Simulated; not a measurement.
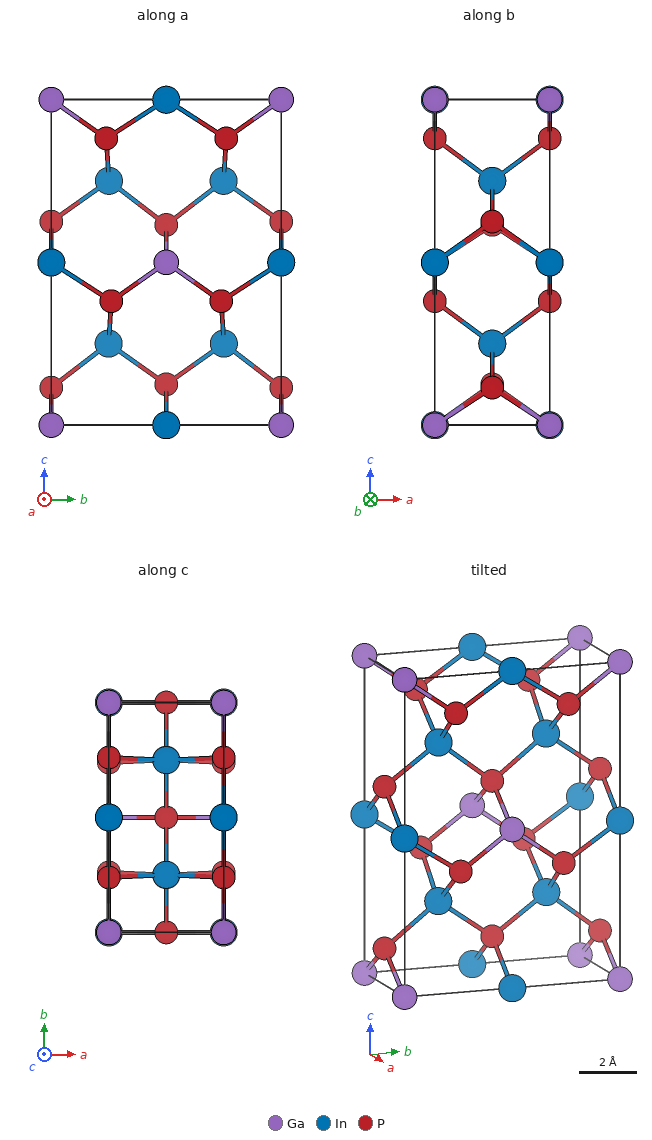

View along the a axis, along the b axis, along the c axis and slightly off an axis, drawn as a ball-and-stick model. One conventional unit cell is framed, with atoms on its boundary repeated.

Lattice parameters: a = 4.094 Å, b = 8.198 Å, c = 11.604 Å, α = 90.00°, β = 90.00°, γ = 90.00°. Put a along x and b in the xy plane.

Give the atomic positions as a POSCAR file, with free fractional coordinates to two decimals.

Answer.
```
Ga In P
1.0
     4.094    0.000    0.000
     0.000    8.198    0.000
     0.000    0.000   11.604
Ga In P
2 6 8
Direct
  0.00 0.50 0.50
  0.00 0.00 0.00
  0.50 0.25 0.75
  0.50 0.75 0.75
  0.00 0.50 0.00
  0.50 0.75 0.25
  0.50 0.25 0.25
  0.00 0.00 0.50
  0.50 0.50 0.61
  0.00 0.24 0.88
  0.00 0.76 0.88
  0.50 0.50 0.1249
  0.50 0.00 0.11
  0.00 0.74 0.38
  0.00 0.26 0.38
  0.50 0.00 0.6249
```

Origin of the cell: a structure type filled with these elements by a generator (whether the compound takes this form wasn't checked). Earlier steps of the study, as a rule a relaxation of our own, may have changed the cell and positions, so they can lie some per cent off the listed ones. It went into a calculation with the program.
